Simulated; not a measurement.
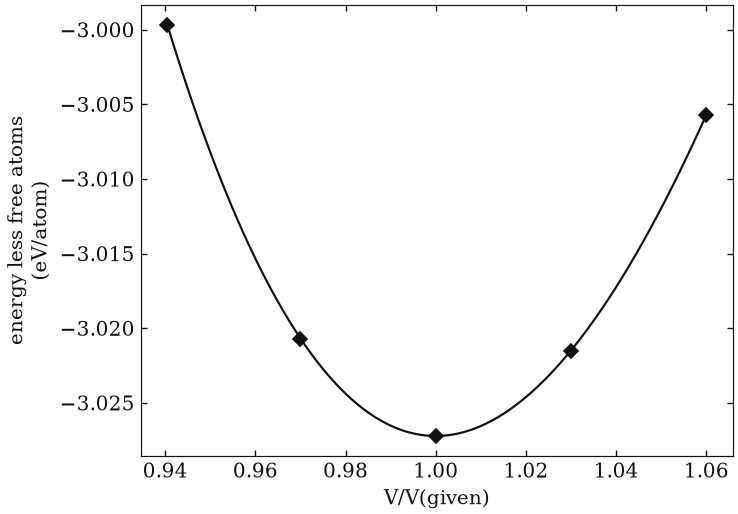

The plot gives the computed energy less free atoms against V/V(given) for Au, space group Pm-3m (No. 221).

Starting cell:
```
CELL_PARAMETERS angstrom
2.74788 0.00000 0.00000
0.00000 2.74788 0.00000
0.00000 0.00000 2.74788
ATOMIC_POSITIONS crystal
Au 0.00000 0.00000 0.00000
```

Computed with an electronic-structure code: periodic Kohn-Sham DFT of a crystal at fixed atoms, scaled to the stated factor times the given cell; pressure positive in compression, energy less spherical unpolarised free atoms. Level: PBE, no spin-orbit coupling.

method all-electron LAPW; relativity scalar; k mesh 12×12×12; occupations Fermi–Dirac; smearing width 0.08 eV; basis error target 0.25 (meV/atom); nucleus Gaussian.

V(given) is 20.75 Å³/atom.

From this curve and the settings, what does the calculation give for the pressure at the same points?

The pressure falls from 7.7 GPa at V/V(given) 0.941 to −5.2 GPa at 1.060, and changes sign near 1.000.

```json
{"V/V(given)": "0.941", "pressure (GPa)": "7.7"}
{"V/V(given)": "0.970", "pressure (GPa)": "3.5"}
{"V/V(given)": "1.000", "pressure (GPa)": "0.0"}
{"V/V(given)": "1.030", "pressure (GPa)": "-2.8"}
{"V/V(given)": "1.060", "pressure (GPa)": "-5.2"}
```

Caveats: no spin-orbit coupling on heavy atoms.

Time and hardware: 5 timed runs behind this needed 14 to 23 s of wall time each (median 16 s), on one thread of Arm Neoverse V2. Launch command: `dft run input.yaml --threads 1 --pin off --max-ram 2048MiB --backend cpu --events-out ev --progress --plain --runs-dir out`. The hosts were shared, and the program was a development build.
